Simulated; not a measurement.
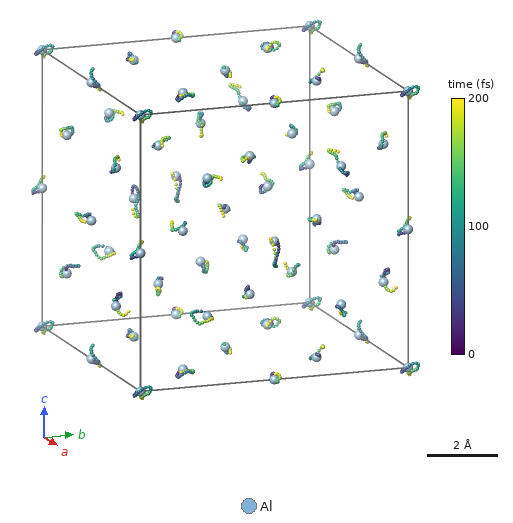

First-principles dynamics of a 32-atom cell of Al, 200 fs long. The cell was cut from the fcc crystal. Dots mark each atom's position at evenly spaced times, coloured by time; spheres stand at the starting positions. Seen slightly off an axis in the simulation cell.

Method: DFT PBEsol, scalar-relativistic, plane waves, PAW. Run with plane-wave cutoff 420 eV; k-point mesh 2 × 2 × 2; Fermi-Dirac smearing 0.1 eV; volume 1.05 times that of the reference cell; Langevin thermostat (NVT); set temperature 900 K; time step 2 fs; friction 0.02 per fs.

**How do the atoms move?**

In the second half of the run the atoms are, in the root-mean-square, this far from where they began (common drift taken out): Al 0.32 Å. That is small against the typical shortest distance between atoms in the first frame, about 2.9 Å: the atoms vibrate about their sites and the arrangement holds. The mean temperature in the second half is 994 K (standard deviation 123 K). The potential energy in the second half lies on average 123 meV per atom above the first frame.

Limits of the set-up: the k-point mesh may be coarse for a cell with partly filled bands.

Cost: 11 min on 2 threads of Arm Neoverse V2, with other jobs on the host, peak memory 1.2 GiB.
